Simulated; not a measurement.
## Band-structure calculation of GaN

System: GaN (I-4m2, 2 atoms in the cell).
Method: DFT, PBE, plane waves, PAW, no spin polarisation.

The structure was built on a prototype by a generator. The geometry comes from this level: r2SCAN (a point of a series of strains). It belongs to a series of runs on one base structure; here: epitaxial_xy strain -3.8%.

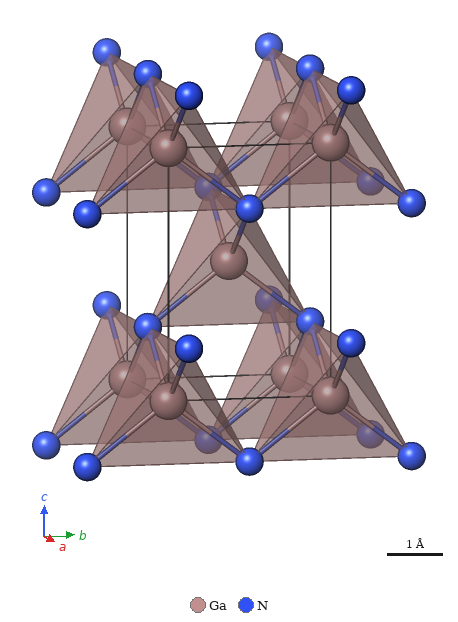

Figure 1. The structure (polyhedral view of the cell 2 times as large as that of the calculation, set on its symmetry axes, seen slightly off an axis; polyhedra are completed across the faces of the cell).

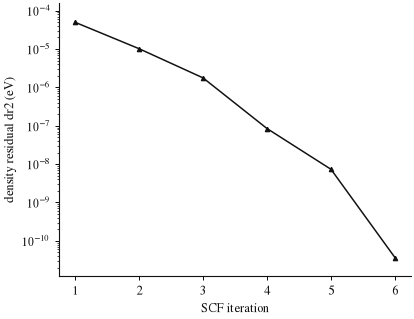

Figure 2. Convergence of the self-consistent field: density residual dr2 against the SCF iteration. The residual falls at every step.

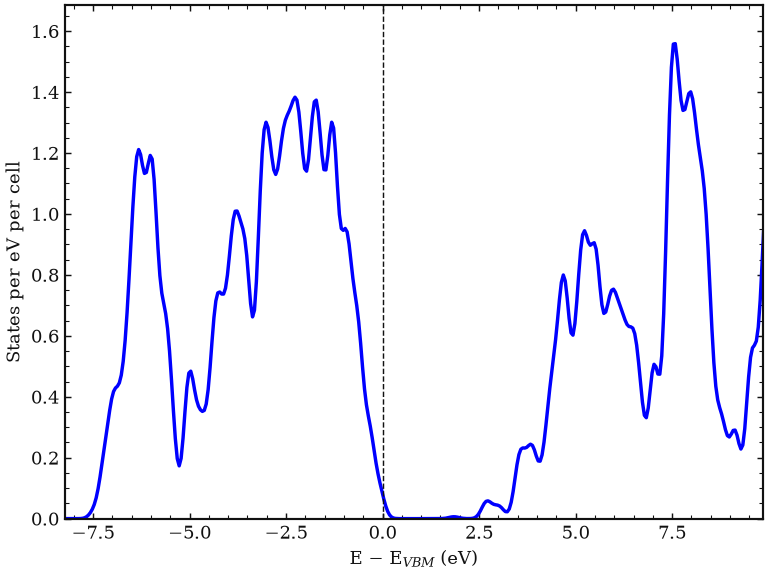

Figure 3. Density of states (the curve is built from the levels of the k mesh with Gaussians 0.3 eV wide, which also blur the band edges), with energies from the valence-band top. There is a gap of 1.85 eV on the k-point mesh. Small ripples come from the finite k-point mesh.

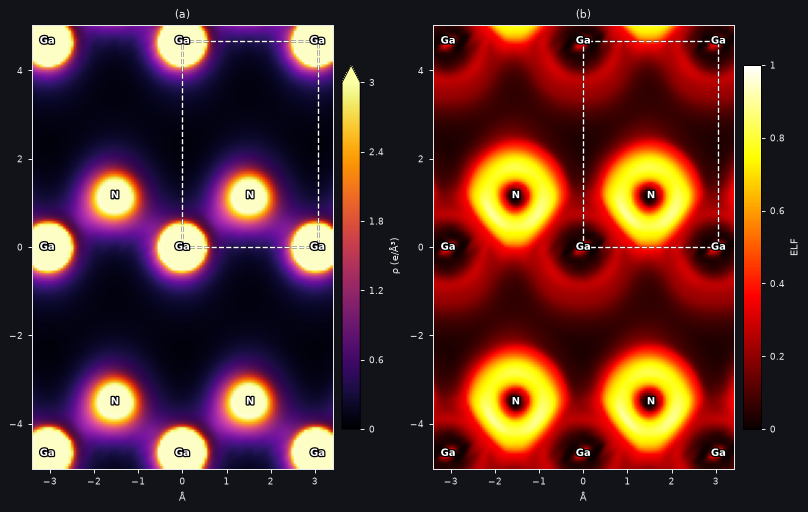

Figure 4. (a) valence electron density; (b) ELF on the (010) plane of the conventional cell. The plane passes through Ga and N nuclei. Ga–N (1.93 Å): ρ is about 0.78 e/Å³ halfway; the ELF is about 0.45 at the midpoint. Away from the nuclei the density in this plane falls to 0.04 e/Å³ at its lowest. In a PAW calculation such maps are meaningful between the atoms, not at the nuclei.

The input and output of the run follow.

## The input
```yaml
crystal:
  lattice:
    - [0.0, 2.1646168212, 2.3350997714]
    - [2.1646168212, 0.0, 2.3350997714]
    - [2.1646168212, 2.1646168212, 0.0]
  atoms:
    - { symbol: Ga, position: [0.0, 0.0, 0.0] }
    - { symbol: "N", position: [0.25, 0.25, 0.25] }
kpoints:
  mp_grid: { grid: [10, 10, 10] }
  band_path:
    path:
      - [0.0, 0.0, 0.0]
      - [-0.5, -0.5, 0.0]
      - [-0.375, -0.375, 0.25]
      - [-0.375, 0.0, 0.375]
      - [0.0, 0.0, 0.5]
      - [-0.5, -0.25, 0.25]
    npoints: 1
hamiltonian:
  xc: pbe
scf:
  occupations: { method: fermi_dirac, width: 0.02 }
  n_extra_bands: 4
output:
  forces: true
  stress: true
  eigenvalues: true
  write_density: true
  write_potential: true
  elf: true
  volumetric_format: npy
```

Launched with:
```bash
dft run input.yaml --threads 4 --pin off --max-ram 3686MiB --backend cpu --events-out ev --progress --plain --runs-dir out
```

## What the program printed
```
scf.n_extra_bands = 4 over 9 filled bands (N_el = 18.0): the run solves 13 bands
Engine: dft, aarch64-unknown-linux-gnu
Pseudopotentials: kind: paw
Pseudopotential: Ga, paw, valence charge 13, recommended cutoff 420 eV (normal), Ga.paw
Pseudopotential: N, paw, valence charge 5, recommended cutoff 420 eV (normal), N.paw
Functional definition: PBE
  parameter kappa = 0.804
  parameter beta = 0.06672455060314922
  exchange = pbe_x(kappa = kappa, mu = beta*pi^2/3)
  correlation = pbe_c(beta = beta)
Crystal: 2 atoms, lattice volume = 21.883 Å³
Basis set: ecut = 420 eV, 443 PW (Γ), exchange–correlation on 48×48×48 points (8 copies of the dense FFT grid, shifted against one another)
Bands: 13, of which v1, the nominal top of the filled ones, is band 9 counted from 1 (8 counted from 0)
Symmetry: 8 space group operations
Space group: I-4m2 (ITA 119), of the structure as read, at distance tolerance 2.8e-5 Å
k-points: 102 of 1000 (time reversal used)
Non-local potential: Ga, projectors of the file, l = 0: 2, l = 1: 2, l = 2: 3, l = 3: 1
Non-local potential: N, projectors of the file, l = 0: 2, l = 1: 2, l = 2: 1
PAW form: soft (Blöchl's): semilocal exchange-correlation on the pseudo side does not see the compensation charge
PAW one-centre angular grid: Ga, 590 points (default); XC on 64 Gauss nodes
PAW one-centre angular grid: N, 110 points (default); XC on 64 Gauss nodes
Initial density: superposition of atomic densities (neutral atoms: chi_scale 0, normalization atom), corrected by the library's trained network
Initial wavefunctions: pseudopotential atomic-orbital guess
Functional: x = pbe(κ = 0.804, μ = 0.2195149727645171), c = pbe(β = 0.06672455060314922)
SCF iter   1: F=—  HF=-4167.802912 eV  |F-HF|=—  |Δ(HF+E_count)|=         —  Δρ=7.62e-4  dr2=4.98e-5  ethr=1.77e-3  ⟨swp⟩=5.1  Hψ=7285  notcnv=0
preconditioner: auto → none  [insulator: Δε(μ)=1.848 eV  Ē_g=19.093 eV  σ=0.020 eV  W_gap=1.00  n_scr=8 (ndim 8)  ℏωp=33.7 eV  f_vac=0.000  D(μ)=0.00/eV (n_scr^D=0)  ε∞_Penn≈4.1]
SCF iter   2: F=—  HF=-4167.803169 eV  |F-HF|=—  |Δ(HF+E_count)|=   2.57e-4  Δρ=3.57e-4  dr2=1.02e-5  ethr=2.77e-7  ⟨swp⟩=2.5  Hψ=3235  notcnv=0
SCF iter   3: F=—  HF=-4167.803213 eV  |F-HF|=—  |Δ(HF+E_count)|=   4.45e-5  Δρ=1.42e-4  dr2=1.77e-6  ethr=5.64e-8  ⟨swp⟩=2.0  Hψ=2178  notcnv=0
SCF iter   4: F=—  HF=-4167.803221 eV  |F-HF|=—  |Δ(HF+E_count)|=   7.47e-6  Δρ=2.33e-5  dr2=8.46e-8  ethr=9.84e-9  ⟨swp⟩=2.0  Hψ=2243  notcnv=0
iter 5 did not close the SCF: its close was put off for the readings that it lacked (scf_convergence_deferred on its scf_iter line)
SCF iter   5: F=-4167.803221 eV  HF=-4167.803221 eV  |F-HF|=1.60e-9  |Δ(HF+E_count)|=   2.05e-8  Δρ=9.65e-6  dr2=7.32e-9  ethr=4.70e-10  ⟨swp⟩=2.0  Hψ=2243  notcnv=0
SCF iter   6: F=-4167.803221 eV  HF=-4167.803221 eV  |F-HF|=3.09e-11  |Δ(HF+E_count)|=   2.19e-9  Δρ=6.78e-7  dr2=3.65e-11  ethr=4.07e-11  ⟨swp⟩=4.9  Hψ=6500  notcnv=0
SCF 1 converged in 6 iterations: F = -4167.803221 eV  dr2 = 3.65e-11
  greatest PAW one-centre occupation: 0.995 electrons in one spin orbital (limit 2), on the Ga atom at site 0 (counted from 0), in its partial waves of l = 2
NSCF: frozen V_eff on 6 k-points
SCF converged after 6 iterations
Free energy (F): -4167.803221 eV
Harris-Foulkes:  -4167.803221 eV  (|F-HF|=3.09e-11)
Internal energy: -4167.803221 eV  (E = F + TS)
E sigma→0 (E₀):  -4167.803221 eV
Fermi energy:    11.418393 eV
--- Per-component energies (eV) ---
  E_band       = 5.447605
  E_kinetic    = 248.958235
  E_local      = -1912.502326  (includes V_loc(G=0)·N_el)
  E_nonlocal   = 474.451959
  E_hartree    = 883.203868
  E_xc         = -129.482528
  E_vxc        = -135.045156  (∫ρ·V_xc dr)
  E_paw        = -2120.124767  (= ΣΔE_a)
  E_vpaw       = -436.822596  (= ΣTr[D̂ρ^β])
  E_aug_tail   = -0.000002  (compensation charges beyond the density's cutoff)
  E_ewald      = -1612.307659
  E_smearing   = -0.000000  (= −TS)
  E_closure    = -0.000000  (closes the sum)
  Σ components = -4167.803221   (vs F -4167.803221, Δ=0.00e0)
--- Forces (eV/Å), atoms counted from 1 ---
  atom   1  Ga     0.00000000    -0.00000000    -0.00000000
  atom   2  N     -0.00000000    -0.00000000    -0.00000000
  max |Σ_I F_I| component: 4.16e-17 eV/Å
--- Stress (GPa, compression-positive) ---
       17.713211       0.000000      -0.000000
       -0.000000      17.713211       0.000000
        0.000000       0.000000       7.034722
  P = ⅓ Tr σ = 14.1537 GPa (141.537 kbar)
--- Band table (eV; the first three rows and the last of 102) ---
  k-point 0: bands = ["-5.9626", "-3.2582", "-3.1652", "-3.1652", "-2.8432", "-2.8351", "10.0724", "10.4872", "10.4872", "12.3346", "20.9201", "20.9201", "21.1112"]
  k-point 1: bands = ["-5.8426", "-3.2342", "-3.1503", "-3.1385", "-2.8415", "-2.8387", "9.2336", "10.1072", "10.3934", "13.1715", "20.3441", "21.1346", "21.2661"]
  k-point 2: bands = ["-5.5361", "-3.1834", "-3.1151", "-3.0038", "-2.8440", "-2.8278", "7.3951", "9.7646", "10.1631", "14.2588", "19.4582", "21.3999", "21.5720"]
  k-point 101: bands = ["-4.7436", "-3.0785", "-2.8457", "-2.8457", "-2.7734", "-1.4307", "3.4788", "7.9098", "7.9098", "14.1168", "18.0906", "21.6519", "25.0467"]
```

## File bands.tsv
```
# k_distance	band_0	band_1	band_2	band_3	band_4	band_5	band_6	band_7	band_8	band_9	band_10	band_11	band_12
# fermi_ev = 11.418393
# lock_threshold_ev = 1e-6
# [0, 0, 0] at k_distance = 0.000000
# [-0.5, -0.5, 0] at k_distance = 1.345378
# [-0.375, -0.375, 0.25] at k_distance = 1.858504
# [-0.375, 0, 0.375] at k_distance = 2.736783
# [0, 0, 0.5] at k_distance = 3.615061
# [-0.5, -0.25, 0.25] at k_distance = 4.604559
# levels_relative_to = fermi_ev
# free_energy_ev = -4167.803221
# largest_residual_norms_ev = 2.994e-4 4.140e-4 3.964e-4 4.583e-4 5.500e-4 5.436e-4 1.834e-4 6.239e-4 1.941e-4 9.035e-4 9.969e-4 8.594e-4 6.028e-4
0.000000	-17.380991	-14.676567	-14.583577	-14.583577	-14.261582	-14.253465	-1.345959	-0.931200	-0.931200	0.916168	9.501657	9.501657	9.692775
1.345378	-16.162042	-14.496924	-14.264051	-14.264051	-14.191805	-12.849122	-7.939544	-3.508640	-3.508640	2.698375	6.672223	10.233495	13.628296
1.858504	-16.172475	-14.485906	-14.315775	-14.315068	-14.232827	-12.505574	-7.464994	-5.552655	-2.957344	4.532450	7.520838	9.697372	12.488895
2.736783	-16.149830	-14.502192	-14.353505	-14.316387	-14.204209	-12.301068	-6.951734	-5.494049	-3.543551	3.787314	6.865942	10.405660	11.846432
3.615061	-16.345812	-14.552037	-14.485647	-14.228956	-14.180899	-12.986628	-8.384192	-2.398580	-1.776379	3.707658	7.891815	9.179737	10.146593
4.604559	-16.152572	-14.451021	-14.412787	-14.268607	-14.235269	-12.280522	-7.078163	-4.902017	-4.883581	5.446816	7.674375	10.166640	10.331573
```

## File rho_z.tsv
```
# z_ang	rho[e/angstrom^3]
# format = dft-planar-average/11
# lattice	0.000000000	2.164616821	2.335099771
# lattice	2.164616821	0.000000000	2.335099771
# lattice	2.164616821	2.164616821	0.000000000
# sites	2
# site	31	0.000000000	0.000000000	0.000000000
# site	7	1.082308411	1.082308411	1.167549886
0.000000	2.249352e0
0.127551	2.120378e0
0.255103	1.728172e0
0.382654	1.326013e0
0.510205	1.054965e0
0.637756	9.049512e-1
0.765308	8.134401e-1
0.892859	7.350648e-1
1.020410	6.499455e-1
1.147961	5.536867e-1
1.275513	4.529762e-1
1.403064	3.612730e-1
1.530615	2.882461e-1
1.658167	2.353675e-1
1.785718	2.009097e-1
1.913269	1.832590e-1
2.040820	1.823145e-1
2.168372	2.010320e-1
2.295923	2.483357e-1
2.423474	3.489074e-1
2.551025	5.529383e-1
2.678577	9.206830e-1
2.806128	1.449293e0
2.933679	1.980273e0
```

## File v_z.tsv
```
# z_ang	v_es[eV]	v_tot[eV]
# format = dft-planar-average/11
# xc	pbe
# density_cutoff_ev	1680
# datasets	Ga=:simpson_from_first_knot:soft	N=:simpson_from_first_knot:soft
# lattice	0.000000000	2.164616821	2.335099771
# lattice	2.164616821	0.000000000	2.335099771
# lattice	2.164616821	2.164616821	0.000000000
# sites	2
# site	31	0.000000000	0.000000000	0.000000000
# site	7	1.082308411	1.082308411	1.167549886
0.000000	2.989394e0	-1.010938e1
0.127551	1.936382e0	-1.159043e1
0.255103	7.597892e-1	-1.303040e1
0.382654	-2.824103e-1	-1.415168e1
0.510205	-9.164011e-1	-1.467732e1
0.637756	-9.022215e-1	-1.437783e1
0.765308	-9.861933e-2	-1.316407e1
0.892859	1.482399e0	-1.109145e1
1.020410	3.640341e0	-8.369295e0
1.147961	6.016873e0	-5.366746e0
1.275513	8.259120e0	-2.456395e0
1.403064	1.014692e1	1.058072e-1
1.530615	1.148074e1	2.069962e0
1.658167	1.208189e1	3.201911e0
1.785718	1.199944e1	3.470801e0
1.913269	1.142716e1	3.038357e0
2.040820	1.042248e1	2.032042e0
2.168372	9.124351e0	5.853450e-1
2.295923	7.789452e0	-1.174567e0
2.423474	6.599397e0	-3.062250e0
2.551025	5.628664e0	-4.828587e0
2.678577	4.862813e0	-6.364521e0
2.806128	4.277440e0	-7.656866e0
2.933679	3.745527e0	-8.813340e0
```

## Key numbers

- outcome: converged
- space group (tolerance 0.01 Å): I-4m2 (119)
- electrons treated: 18
- free energy: −4167.8032 eV
- Fermi energy: 11.418 eV
- gap on the k-point mesh: 1.85 eV
- pressure: 14.15 GPa
- largest force (length of the vector): under 0.001 eV/Å
- hardware: 4 threads of Arm Neoverse V1, 24 GiB of memory available, shared host
- wall time: 1.3 s (CPU time 4.3 s)
- peak memory: 0.33 GiB
